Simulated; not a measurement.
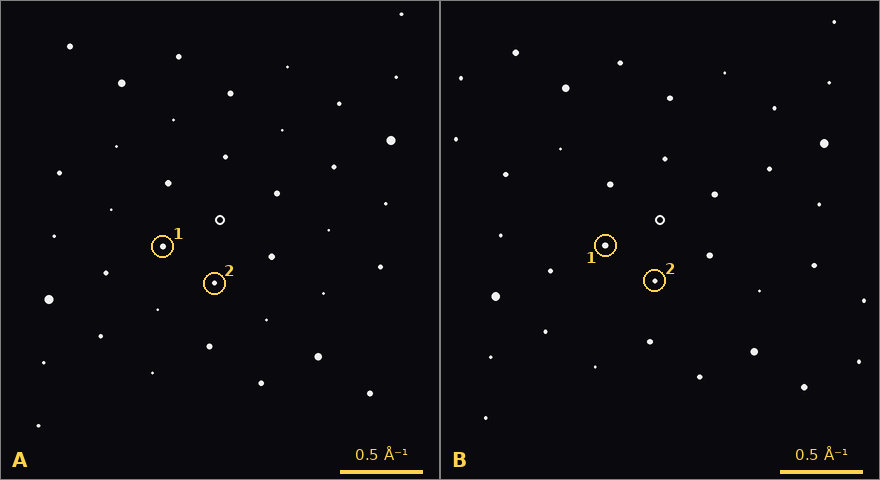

Kinematic electron diffraction patterns (120 kV, B = 0.5 Å², same scale) along [101] of the run's own cell, for the start and the end of one relaxation of TaN with DFT PBE, scalar-relativistic, plane waves, PAW. k mesh 12×12×3. The start is a generated model structure, and the relaxation ends in the nearest stationary point of its symmetry, not necessarily the ground state. Spot 1 is 0 -1 0 and spot 2 is 1 -1 -1 in both.

Start structure:

```yaml
crystal:
  lattice:
    - [3.12987, 0.00000, 0.00000]
    - [-1.56494, 2.71055, 0.00000]
    - [0.00000, 0.00000, 17.77680]
  atoms:
    - { symbol: Ta, position: [0.00000, 0.00000, 0.00000] }
    - { symbol: N, position: [0.66667, 0.33333, 0.07143] }
    - { symbol: Ta, position: [0.33333, 0.66667, 0.14286] }
    - { symbol: N, position: [0.66667, 0.33333, 0.21429] }
    - { symbol: Ta, position: [0.00000, 0.00000, 0.28571] }
    - { symbol: N, position: [0.66667, 0.33333, 0.35714] }
    - { symbol: Ta, position: [0.33333, 0.66667, 0.42857] }
    - { symbol: N, position: [0.00000, 0.00000, 0.50000] }
    - { symbol: Ta, position: [0.66667, 0.33333, 0.57143] }
    - { symbol: N, position: [0.33333, 0.66667, 0.64286] }
    - { symbol: Ta, position: [0.00000, 0.00000, 0.71429] }
    - { symbol: N, position: [0.66667, 0.33333, 0.78571] }
    - { symbol: Ta, position: [0.33333, 0.66667, 0.85714] }
    - { symbol: N, position: [0.66667, 0.33333, 0.92857] }
```

> Which pattern belongs to the start structure, and which to the relaxed one?

B is the start: its cell gives d(1) = 2.711 Å, d(2) = 2.680 Å and an angle of 60.4°. A is the relaxed structure, with d(1) = 2.603 Å (-4.0 %), d(2) = 2.580 Å (-3.7 %) and 60.3°.

> What did the relaxation do to the structure and the energy?

The volume changed by -0.1 % to 10.77 Å³ an atom; with the mean shift removed, the atoms moved by up to 0.11 Å relative to the cell; the space group stayed P-3m1 (No. 164); the free energy fell by 110 meV an atom. Relaxed cell: a = 3.006 Å, b = 3.006 Å, c = 19.267 Å, α = 90.00°, β = 90.00°, γ = 120.00°.

Cost: the PBE cell relaxation behind this (14 atoms in its input) took 14 min on one thread of Arm Neoverse N1, with a peak memory of 0.7 GiB. Launch command: `dft run input.yaml --threads 1 --pin off --max-ram 2560MiB --backend cpu --events-out ev --progress --plain --runs-dir out`. The host was shared, so the time is rough. The program was a development build.
